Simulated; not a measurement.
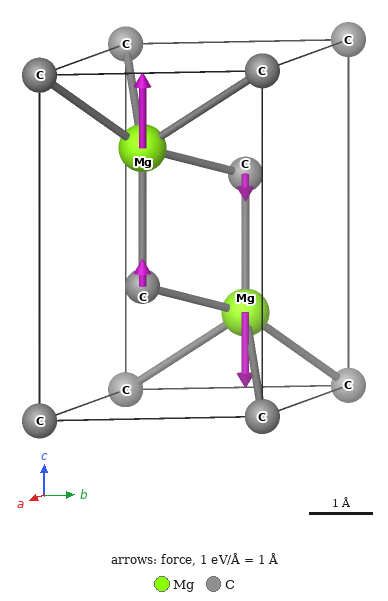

Starting geometry of crystalline Mg2C3 (built on the A-type sesquioxide_164 type) (coarse preliminary run) with the computed forces as purple arrows. Style: ball-and-stick. Shown: the cell of the calculation, slightly off an axis.

Case: A-type sesquioxide type (P-3m1, No. 164).

These are results of DFT PBE, scalar-relativistic, plane waves, PAW, not measurements.

Input
```yaml
crystal:
  lattice:
    - [3.6062397642, 0.0, 0.0]
    - [-1.8031198821, 3.1230952479, 0.0]
    - [0.0, 0.0, 5.610723288]
  atoms:
    - { symbol: Mg, position: [0.3333333333, 0.6666666667, 0.245] }
    - { symbol: Mg, position: [0.6666666667, 0.3333333333, 0.755] }
    - { symbol: C, position: [0.0, 0.0, 0.0] }
    - { symbol: C, position: [0.3333333333, 0.6666666667, 0.645] }
    - { symbol: C, position: [0.6666666667, 0.3333333333, 0.355] }
basis:
  ecutwfc: 420
kpoints:
  mp_grid: { grid: [6, 6, 4] }
hamiltonian:
  xc: pbe
scf:
  occupations: { method: gaussian, width: 0.1 }
  lower_state_search: "off"
output:
  forces: true
  stress: true
  eigenvalues: true
relax:
  adjacent_minimum: "off"
  f_tol: 0.04
  max_steps: 70
  cell: { stress_tol: 0.4 }
```

Command:
```bash
dft run input.yaml --threads 1 --pin off --max-ram 2560MiB --backend cpu --events-out ev --progress --plain --runs-dir out
```

### What follows when this structure is relaxed?

It isn't relaxed: the largest force vector, on Mg atoms, is 1.24 eV/Å. The final displacements follow the starting forces only in part (cosine between the two patterns 0.62). The largest moves relative to the cell, 0.82 Å, are those of C4 and C5. C4 goes along −c. Largest moves by element: C 0.82 Å, Mg 0.27 Å. The volume changes by −24.8 %, with a = b 3.606 → 2.761 Å (−23.4 %), c 5.611 → 7.195 Å (+28.2 %). Some distances before and after: C4–C5 2.642 → 1.658 Å, Mg1–Mg1 3.606 → 2.761 Å, Mg1–C3 2.495 → 2.184 Å, Mg1–C5 2.172 → 2.462 Å. Among the angles between lasting bonds that change: Mg2–C4–Mg2 112.3° → 68.2°, Mg1–C4–Mg2 106.5° → 139.7°, Mg1–C3–Mg2 87.4° → 101.6°. The space group stays P-3m1 (No. 164). The energy falls by 1191 meV per atom in 16 accepted moves (19 points after the start). Largest force component: 1.2 eV/Å at the start, 0.017 eV/Å at the end. The pressure goes from −3.74 to −0.04 GPa. The line search rejected the trial step at point 10 of the run, counted from 0. At 2 points the geometry stayed and the basis and grid were re-selected for the new cell (energy shift of 18.7 meV per atom at most each time). Cost: 73 s on 1 thread of Intel(R) Xeon(R) Platinum 8259CL CPU @ 2.50GHz (Skylake/Cascade Lake), with other jobs on the host, peak memory 0.39 GiB.
